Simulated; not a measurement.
Input of the run:

```
crystal:
  lattice:
    - [5.0600087823, 0.0, 0.0]
    - [-2.5300043912, 4.3820961488, 0.0]
    - [0.0, 0.0, 5.1752906025]
  atoms:
    - { symbol: Li, position: [0.3333333333, 0.6666666667, 0.5] }
    - { symbol: Ta, position: [0.6666666667, 0.3333333333, 0.0] }
    - { symbol: F, position: [0.9831319269, 0.3818774573, 0.2349371143] }
    - { symbol: F, position: [0.6181225427, 0.6012544696, 0.2349371143] }
    - { symbol: F, position: [0.3987455304, 0.0168680731, 0.2349371143] }
    - { symbol: F, position: [0.9831319269, 0.3818774573, 0.7650628857] }
    - { symbol: F, position: [0.6181225427, 0.6012544696, 0.7650628857] }
    - { symbol: F, position: [0.3987455304, 0.0168680731, 0.7650628857] }
basis:
  ecutwfc: 420
kpoints:
  mp_grid: { grid: [6, 6, 6] }
  band_path:
    path:
      - [[0.0, 0.0, 0.0], [0.5, 0.0, 0.0], [0.33333333, 0.33333333, 0.0], [0.0, 0.0, 0.0], [0.0, 0.0, 0.5], [0.5, 0.0, 0.5], [0.33333333, 0.33333333, 0.5], [0.0, 0.0, 0.5]]
      - [[0.5, 0.0, 0.5], [0.5, 0.0, 0.0]]
      - [[0.33333333, 0.33333333, 0.5], [0.33333333, 0.33333333, 0.0]]
    npoints: 14
hamiltonian:
  xc: pbe
scf:
  occupations: { method: gaussian, width: 0.02 }
  n_extra_bands: 20
output:
  forces: true
  stress: true
  eigenvalues: true
  populations: true
  dos: { projected: true, de: 0.02, nscf_kmesh: { grid: [9, 9, 9] } }
  bader: true
  write_density: true
  write_potential: true
  elf: true
  volumetric_format: npy
```

Run as:
```bash
dft run input.yaml --threads 1 --pin off --max-ram 2560MiB --backend cpu --events-out ev --progress --plain --runs-dir out
```

What does the calculation give for the electronic structure? The path is Γ–M–K–Γ–A–L–H–A|L–M|H–K.

The bands leave a gap. The gap along this path is 5.54 eV and indirect, from the valence-band top at Γ to the conduction-band bottom at K; the smallest direct gap is 5.62 eV, at M. Two bands meet at the valence-band top at Γ: it is doubly degenerate (spin aside). The top valence band spans 0.5 eV and the lowest conduction band 0.4 eV. The direct gaps are 5.62 eV at K, 6.28 eV at H and 6.19 eV at L.

The structure is an invented one, so it need not be a known or stable phase. Spin-orbit coupling is left out, which matters for Ta.

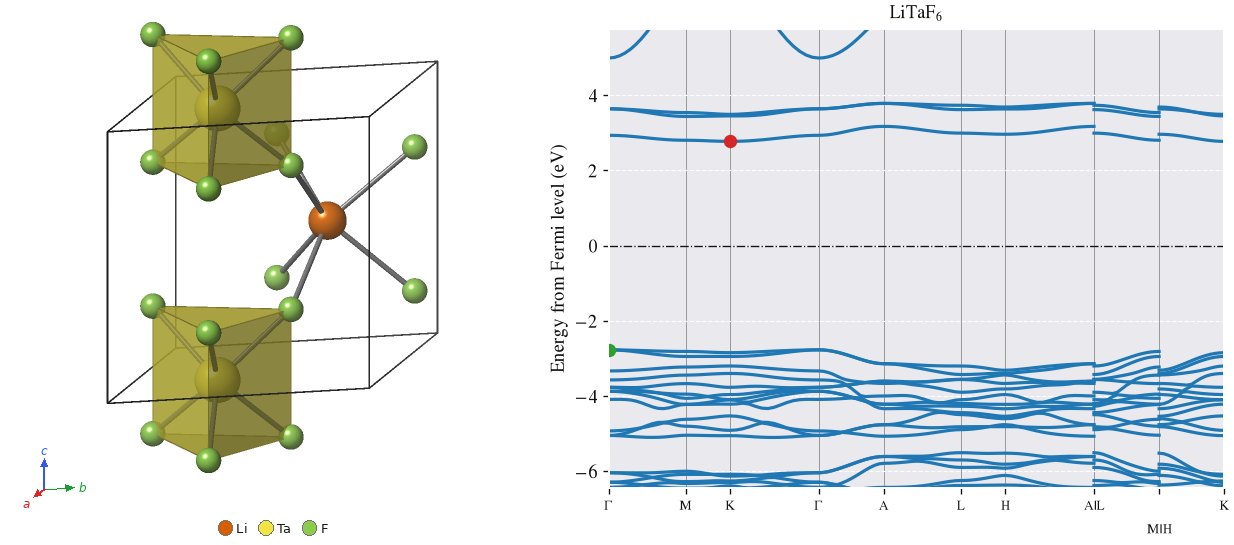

Band structure, beside the structure. Energies are counted from the Fermi level.

The PBE single point behind this (8 atoms in its input) took 2.5 min on one thread of Arm Neoverse V1, with a peak memory of 0.62 GiB. The host was shared, so the time is rough. The program was a development build.
